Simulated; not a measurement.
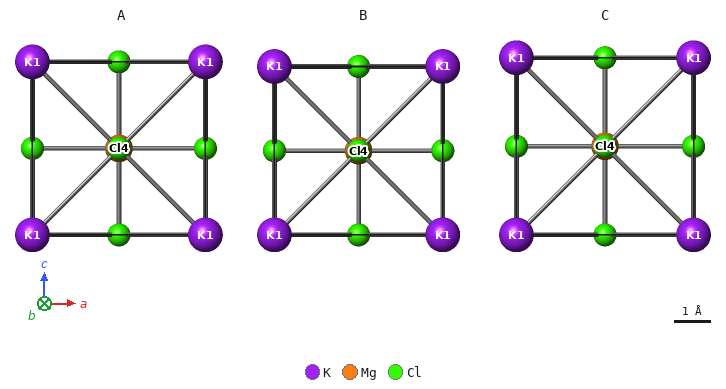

3 geometries from one relaxation of a crystal of KMgCl₃ (built on the cubic perovskite type), in shuffled order. The picture is a ball-and-stick view of the cell of the calculation, seen along the b axis.

Theory: DFT, PBEsol, plane waves, PAW. (plane-wave cutoff 420 eV; k-point mesh 4 × 4 × 4; occupations fermi dirac; smearing width 0.03 eV; no spin polarisation; cell and atoms relaxed; force threshold 0.01 eV/Å; at most 120 steps)

Q: Order the frames from highest to lowest energy.

A: B, A, C. They are steps 0, 1, 5, at +0.345 eV per cell of the calculation, +70.7 meV per cell of the calculation relative to the last. The atoms keep their places relative to the cell (all moves are under 0.005 Å). Cell: a = b = c 4.699 → 4.943 Å (+5.2 %). Volume +16.4 %. Near-neighbour distances that change, for instance: Cl–K 3.322 → 3.495 Å, Cl–Mg 2.349 → 2.472 Å. The space group stays Pm-3m (No. 221). Over 4 accepted moves (5 points after the start) the energy falls by 0.345 eV per cell of the calculation. All forces vanish by symmetry, so only the cell relaxes. Pressure: 7.43 GPa at the start and 0.02 GPa at the end. At 1 point the geometry stayed and the basis and grid were re-selected for the new cell (energy shift of 0.8 meV per cell of the calculation at most each time). The run took 5.5 s on 2 threads of AMD EPYC 7R13 Processor (Zen 3) (shared host), peak memory 0.4 GiB.
